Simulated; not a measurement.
System: Ca, space group P6_3/mmc (No. 194).

Structure:
```
Ca
1.0
     3.97620    0.00000    0.00000
    -1.98810    3.44349    0.00000
     0.00000    0.00000    6.52722
Ca
2
Cartesian
  0.0000 2.2957 1.6318
  1.9881 1.1478 4.8954
```

Calculation: plane-wave DFT, scalar-relativistic PAW made under PBE with cores redone for the functional, no dispersion; the given relaxed cell is scaled uniformly, energy at zero smearing counts from the unscaled cell, pressure at the given Fermi-Dirac smearing is positive in compression. Level: RPBE, no spin polarisation.

```
       setting    value
   wave cutoff   420 eV
smearing width   0.1 eV
        k mesh  10×10×6
```

V(given) is 44.69 Å³/atom.

What does the calculation give for the energy change per atom and pressure against V/V(given)? The V/V(given) takes the values 0.88, 0.92, 0.96, 1.00, 1.04, 1.08, 1.12.

A third-order Birch–Murnaghan fit gives V0 = 44.68 Å³/atom, B0 = 16.1 GPa and B′ = 3.3. The energy change per atom is 38.79 meV at V/V(given) 0.88 and 27.51 meV at 1.12; the lowest computed point is at V/V(given) 1.00 (0.00 meV), in a single well. The pressure falls from 2.56 GPa at V/V(given) 0.88 to −1.50 GPa at 1.12, and changes sign near 1.00.

```
V/V(given)  energy change per atom (meV)  pressure (GPa)
      0.88                         38.79            2.56
      0.92                         16.19            1.56
      0.96                          3.80            0.72
      1.00                          0.00            0.01
      1.04                          3.42           -0.58
      1.08                         12.92           -1.08
      1.12                         27.51           -1.50
```

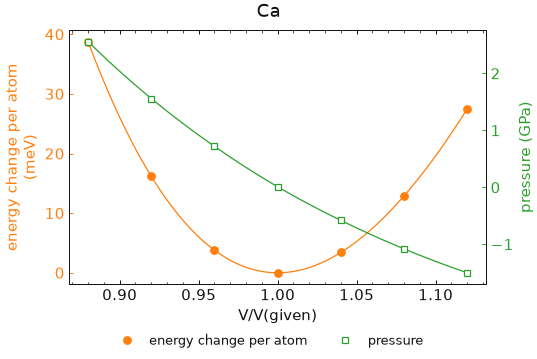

Time and hardware: 7 timed runs behind this (RPBE equation of state; inputs of 2 atoms) took 1.1 to 2.2 s of wall time each (median 1.6 s), on 2 threads of AMD EPYC 7R43 (Zen 3). The hosts were shared with other jobs. The program was a development build.
